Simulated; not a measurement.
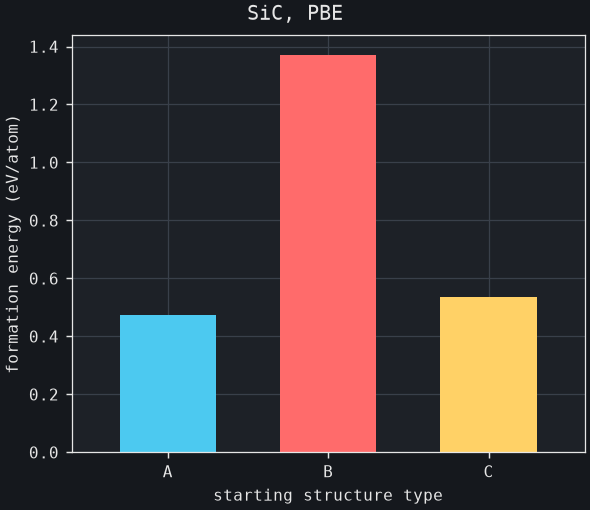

The plot gives the computed formation energy of each starting structure type for SiC. The labels are replaced by letters. In alphabetical order the cases are: CoO type; CrB type; litharge type.

Method: a formula put on the sites of a structure type, uncorrected energy per atom over the elements' standard states (H N O F Cl as gases), plane-wave PAW DFT, cell and atoms relaxed at 0 K and 0 GPa, spin start parallel or as listed, metals to 4 meV/atom. Level: PBE, no spin polarisation.

```tsv
setting	value
wave cutoff	420 eV
```

The names give the starting types; a cell can relax into another structure.

Q: Which letter stands for which starting structure type?

A: A: CrB type (0.475 eV/atom); B: litharge type (1.370 eV/atom); C: CoO type (0.534 eV/atom).

Time and hardware: 3 timed runs behind this (PBE cell relaxation; inputs of 2 to 4 atoms) needed 9.2 s to 2.2 min of wall time each, on one thread of Arm Neoverse V1. The hosts were shared, and the program was a development build.
